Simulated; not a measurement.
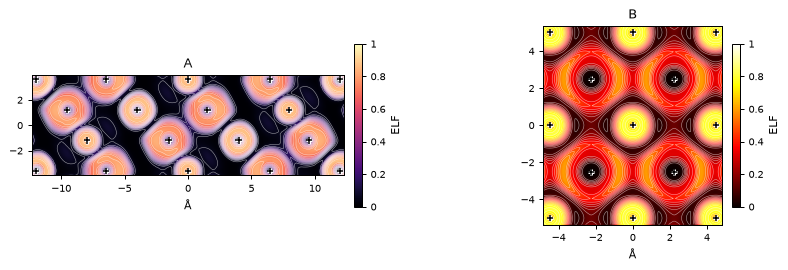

The ELF of 2 systems, each on a plane through atoms (crosses mark nuclei in the plane).

All numbers below come from DFT PBE, scalar-relativistic, plane waves, PAW.

System 1: RbLuSe2, the (110) plane of the conventional cell. Space group R-3m; started from the NaFeO2 prototype.

```
Rb Lu Se
1.0
     4.16885    0.00000    0.00000
    -2.08442    3.61033    0.00000
     0.00000    0.00000   23.92934
Rb Lu Se
3 3 6
Direct
  0.33333 0.66667 0.16667
  0.00000 0.00000 0.50000
  0.66667 0.33333 0.83333
  0.00000 0.00000 0.00000
  0.66667 0.33333 0.33333
  0.33333 0.66667 0.66667
  0.00000 0.00000 0.26915
  0.66667 0.33333 0.60248
  0.33333 0.66667 0.93582
  0.66667 0.33333 0.06418
  0.33333 0.66667 0.39752
  0.00000 0.00000 0.73085
```

System 2: YbSn, the (110) plane of the conventional cell. Space group P4/mmm; started from the CuAu prototype; changed on purpose from its base cell (volume × 1.040); computed without spin polarisation; no Hubbard U on the f states and no spin–orbit coupling.

```cif
data_structure
_symmetry_space_group_name_H-M 'P 1'
_symmetry_Int_Tables_number 1
_cell_length_a 3.5403
_cell_length_b 3.5403
_cell_length_c 4.4750
_cell_angle_alpha 90.000
_cell_angle_beta 90.000
_cell_angle_gamma 90.000
_cell_volume 56.09
loop_
_atom_site_label
_atom_site_type_symbol
_atom_site_fract_x
_atom_site_fract_y
_atom_site_fract_z
_atom_site_occupancy
Yb1 Yb 0.00000 0.00000 0.00000 1
Sn1 Sn 0.50000 0.50000 0.50000 1
```

**Which map belongs to which system?**

Panel A is system 1, RbLuSe2: the plane holds Rb, Lu and Se. Lu–Se (2.86 Å): the ELF is about 0.40 at the midpoint. Panel B is system 2, YbSn: the plane holds Yb and Sn. Yb–Sn (3.36 Å): the ELF peaks at about 0.50 in the valence shell of Sn, 1.4 Å from its nucleus, and drops to about 0.10 between the two atoms: no shared electron pair shows on this line.

Wall times: PBE fixed-volume relaxation (2 atoms), 3.8 s on 2 threads of AMD EPYC 9R45 (Zen 5); PBE single point (4 atoms), 44 s on 2 threads of Intel Xeon 6975P-C (Granite Rapids). Launch command: `dft run input.yaml --threads 2 --pin off --max-ram 2662MiB --backend cpu --events-out ev --progress --plain --runs-dir out`. The times give a sense of scale, and aren't a controlled comparison. The hosts were shared with other jobs. The program was a development build.
